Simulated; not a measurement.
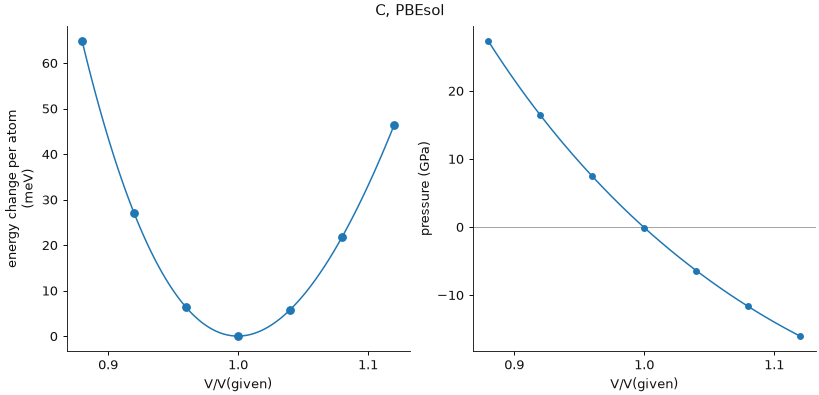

Calculation: plane-wave DFT, scalar-relativistic PAW made under PBE with cores redone for the functional, no dispersion; the given relaxed cell is scaled uniformly, energy at zero smearing counts from the unscaled cell, pressure at the given Fermi-Dirac smearing is positive in compression. Level: PBEsol, no spin polarisation.

| setting | value |
| --- | --- |
| wave cutoff | 420 eV |
| smearing width | 0.1 eV |
| k mesh | 20×20×20 |

Starting cell:
```
C
1.0
     0.00000    1.51805    1.51805
     1.51805    0.00000    1.51805
     1.51805    1.51805    0.00000
C
1
Direct
  0.00000 0.00000 0.00000
```

Figure. Energy change per atom and pressure against V/V(given) for C, space group Fm-3m (No. 225).

V(given) is 7.00 Å³/atom.

A third-order Birch–Murnaghan fit gives V0 = 6.99 Å³/atom, B0 = 173 GPa and B′ = 3.3. The energy change per atom is 64.85 meV at V/V(given) 0.88 and 46.36 meV at 1.12; the lowest computed point is at V/V(given) 1.00 (0.00 meV). The pressure falls from 27.34 GPa at V/V(given) 0.88 to −16.04 GPa at 1.12, and changes sign near 1.00.

Cost: 7 timed runs behind this (PBEsol equation of state) needed 0.46 to 0.65 s of wall time each (median 0.54 s), on 2 threads (processor not recorded). The program was a development build.
